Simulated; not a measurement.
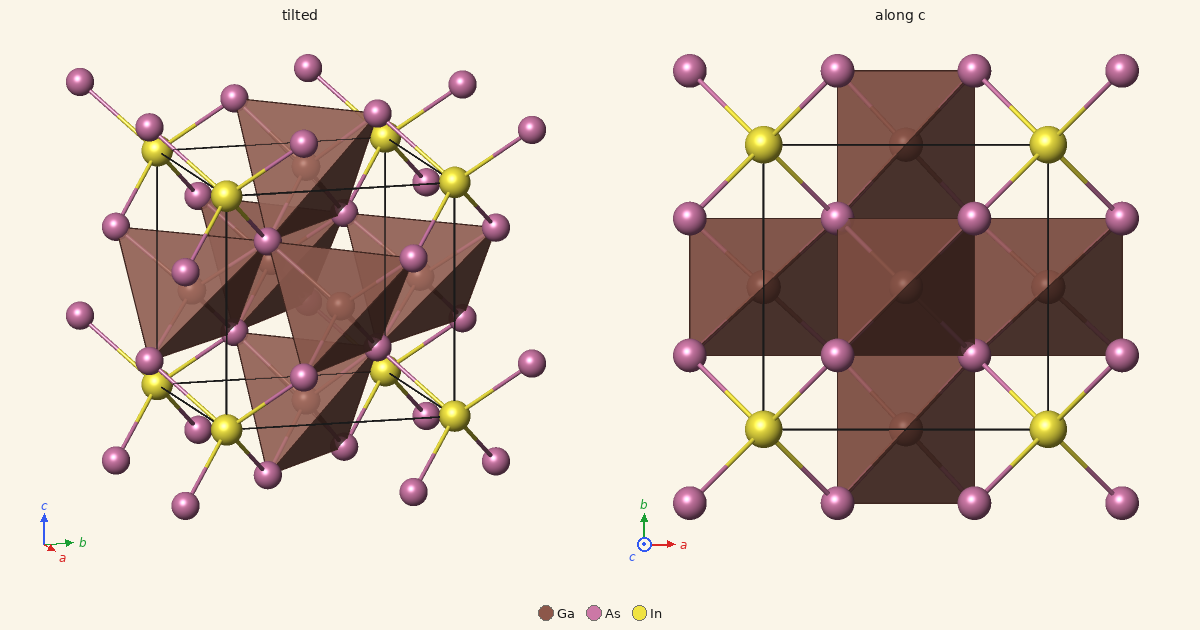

Polyhedral drawing of the structure, looking slightly off an axis and along the c axis. The conventional unit cell is outlined; an atom on or near a face, edge or corner is repeated at each equivalent position. A few atoms beyond the faces are included.

InGa3As4, space group P-43m (No. 215), a = 5.779 Å, b = 5.779 Å, c = 5.779 Å, α = 90.00°, β = 90.00°, γ = 90.00°. The initial geometry was a structure type filled with these elements by a generator (whether the compound takes this form wasn't checked). Earlier steps of the study, as a rule a relaxation of our own, may have changed the cell and positions, so they can lie some per cent off the listed ones. A calculation with the program used it as input.

This one geometry was computed with an electronic-structure code (DFT, plane waves, PAW) at three levels of theory: HSE06, PBE and r2SCAN. It was relaxed beforehand with r2SCAN.

**Which level gives the highest pressure at this volume, and what does that say about its equilibrium volume?**

Highest: PBE (2.5 GPa), which points to the largest equilibrium volume. Lowest, with the smallest volume: HSE06 (0.4 GPa) and r2SCAN (0.0 GPa). Levels within 0.5 GPa of each other can't be told apart.

**How does the band gap change with the level of theory?**

PBE: a gap of 0.11 eV, direct; r2SCAN: a gap of 0.56 eV, direct; HSE06: a gap of 0.92 eV, direct.

**Collect the results in a table.**

| level | cutoff (eV) | k-mesh of the run's cell | gap (eV) | pressure (GPa) |
| --- | --- | --- | --- | --- |
| HSE06 | 420 | 4×4×4 | 0.92 | 0.4 |
| PBE | 420 | 4×4×4 | 0.11 | 2.5 |
| r2SCAN | 500 | 4×4×4 | 0.56 | 0.0 |

Gaps are taken on the k-mesh, the band path or extra points of each run.

Wall time of the runs with 8 atoms in the input: r2SCAN single point, 4.9 s; PBE band structure, 5.8 s; HSE06 single point, 1.8 min. They ran on 4 threads of Intel Xeon 6975P-C (Granite Rapids). Launch command: `dft run input.yaml --threads 4 --pin off --max-ram 6451MiB --backend cpu --events-out ev --progress --plain --runs-dir out`. The times give a sense of scale, and aren't a controlled comparison. The hosts were shared, and the program was a development build.
